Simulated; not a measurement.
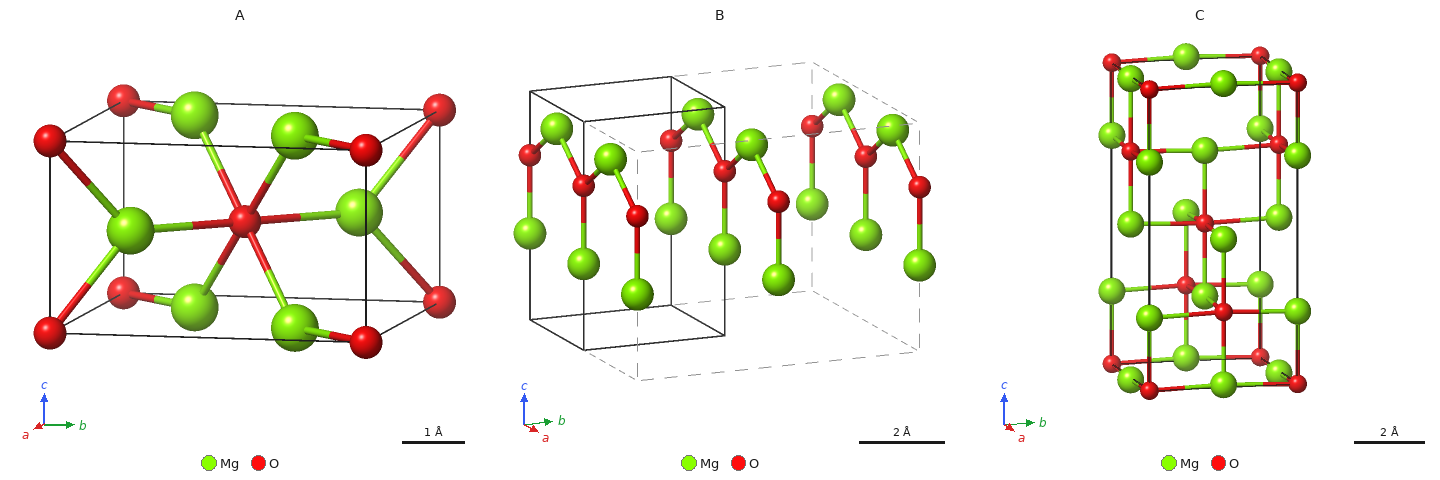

Three structures of Mg$_{2}$O, each relaxed to rest (conventional cells in solid outline, small ones repeated, each panel with its own scale). Method: DFT PBE, scalar-relativistic, plane waves, PAW, without spin polarisation.

Name the structure in each panel.

A: 6 atoms a cell on a primitive tetragonal lattice, P4_2/mnm; B: 3 atoms a cell on a primitive orthorhombic lattice, Pmm2; C: 12 atoms a cell on a body-centred tetragonal lattice, I4_1/amd.

Which of these is lowest in energy, and how far above it do the others lie?

C, then A (+142 meV/atom) and B (+266 meV/atom), energies at zero smearing.

Collect the results in a table.

| panel | structure | E − E(lowest) (meV/atom) | volume (Å³/atom) | gap (eV) |
| --- | --- | --- | --- | --- |
| C | I4_1/amd | 0 | 14.0 | metal |
| A | P4_2/mnm | 142 | 14.3 | metal |
| B | Pmm2 | 266 | 21.6 | metal |

Some of these may be structure types tried for this composition rather than known phases, and the most stable form need not be among them. Gaps are taken on the k-mesh, the band path or extra points of each run.

Run times: 3 timed runs behind this (PBE cell relaxation; inputs of 3 to 6 atoms) needed 41 s to 4.6 min of wall time each, on one thread of Arm Neoverse V1 or Intel Xeon Platinum 8375C (Ice Lake). The hosts were shared with other jobs. The program was a development build.
